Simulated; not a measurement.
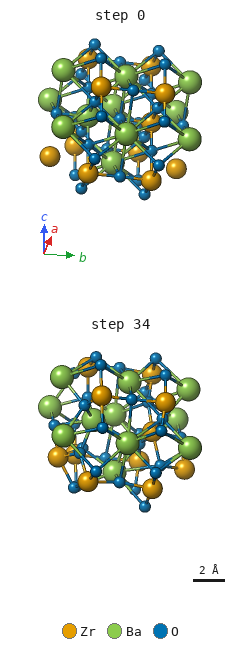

The structure of a defect cell of composition Zr8Ba8O24 before (top) and after (bottom) a relaxation, at one scale.

The picture is a ball-and-stick view of the atoms within 5.8 Å of the atom that moves most (axes of the cell of the calculation (origin shifted)), seen from a free direction.

Theory: DFT, PBEsol, PAW, plane waves. Settings: plane-wave cutoff 420 eV; k-point mesh 1 × 1 × 1; mesh shifted by (0.25, 0.25, 0.25); no spin polarisation; atoms relaxed in a fixed cell; force threshold 0.03 eV/Å; at most 80 steps.

Describe what moved and what it gained.

Answer. The largest moves, 0.87 Å, are those of O atoms. By element the largest moves are O 0.87 Å, Zr 0.77 Å, Ba 0.48 Å. The cell doesn't change. Some distances before and after: O–Zr 2.989 → 2.081 Å, Ba–O 2.911 → 3.817 Å, O–Zr 2.956 → 2.081 Å, Ba–O 2.978 → 3.819 Å. New near contacts form: O–Zr (2.94 → 2.08 Å), O–Zr (2.96 → 2.08 Å), O–Zr (2.96 → 2.23 Å), O–Zr (2.96 → 2.24 Å). Near contacts open: Ba–O (2.91 → 3.82 Å). Bond angles that change, for instance: Zr–O–Ba 178.4° → 131.7°, Zr–O–Ba 176.2° → 131.6°, Zr–O–Zr 178.3° → 139.2°. Over 32 accepted moves (34 points after the start) the energy falls by 13.741 eV per cell of the calculation. The largest force component goes from 6.5 to 0.0069 eV/Å. The line search rejected the trial step at point 20 of the run, counted from 0. 1 step only repeated the SCF at the same geometry. The run took 65 s on 8 threads of Intel(R) Xeon(R) 6975P-C, peak memory 1.2 GiB.

Limits of the set-up: the periodic images lie only 8.4 Å apart, so the values are limited by the cell's size.
